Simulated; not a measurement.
SnO

Input

```
crystal:
  lattice:
    - [0.0, 2.7385995465, 2.7385995465]
    - [2.7385995465, 0.0, 2.7385995465]
    - [2.7385995465, 2.7385995465, 0.0]
  atoms:
    - { symbol: Sn, position: [0.0, 0.0, 0.0] }
    - { symbol: O, position: [0.25, 0.25, 0.25] }
kpoints:
  mp_grid: { grid: [8, 8, 8] }
hamiltonian:
  xc: pbesol
scf:
  occupations: { method: fermi_dirac, width: 0.02 }
relax:
  f_tol: 0.005
  cell: {}
output:
  write_density: true
  write_potential: true
  elf: true
  volumetric_format: npy
```

Run with:

```sh
dft run input.yaml --threads 2 --pin off --max-ram 2211MiB --backend cpu --events-out ev --progress --plain --runs-dir out
```

Below, planes, directions and counts refer to the conventional cell (a = 5.37 Å, b = 5.37 Å, c = 5.37 Å, α = 90.00°, β = 90.00°, γ = 90.00°).

The fields are those of the relaxed geometry.

Space group F-43m; started from the zincblende prototype, which need not be the ambient phase.

The calculation used DFT, PBEsol, plane waves, PAW.

Core electrons are frozen (PAW), and the valence fields are smoothed inside the atomic spheres.

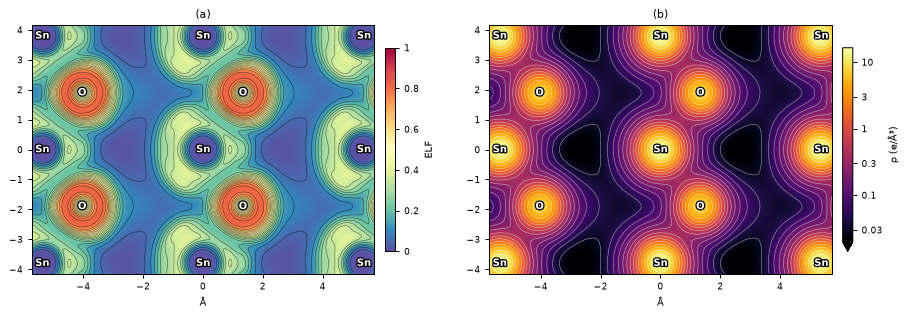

Figure 1. (a) ELF; (b) valence charge density (pseudo) on the (011) plane of the conventional cell.

Q: Interpret the plot.

A:
- The section cuts through Sn and O sites.
- Sn–O (2.33 Å): ρ is about 0.4 e/Å³ halfway; the ELF peaks at about 0.85 in the valence shell of O, 0.6 Å from its nucleus, and drops to about 0.20 between the two atoms: no localised pair shows between them.
- Between the atoms the lowest density in this plane is 0.02 e/Å³.

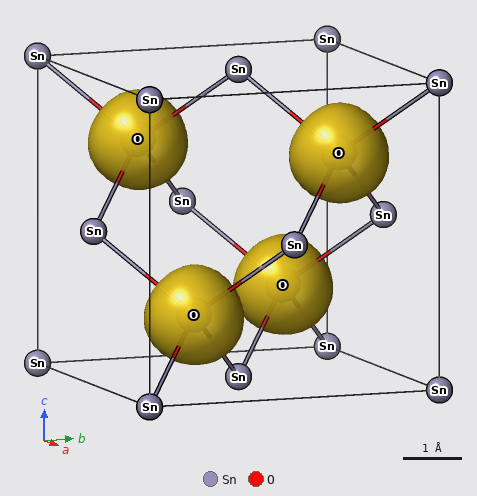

Figure 2. Isosurface of the electron localisation function at 0.65 (yellow), seen slightly off an axis. Only the valence region is drawn (cores and ρ < 0.01 e/Å³ removed). Sticks mark near contacts.

Q: Describe the localisation domains.

A: The surface consists of four regions wrapped around O (the valence shell of each), counted in one cell of 8 atoms. Any copies at cell faces, edges or corners count once.

The PBEsol relaxation behind this (2 atoms in its input) took 11 s of wall time on 2 threads of Arm Neoverse N1, with a peak memory of 0.33 GiB. The host was shared with other jobs. The program was a development build.
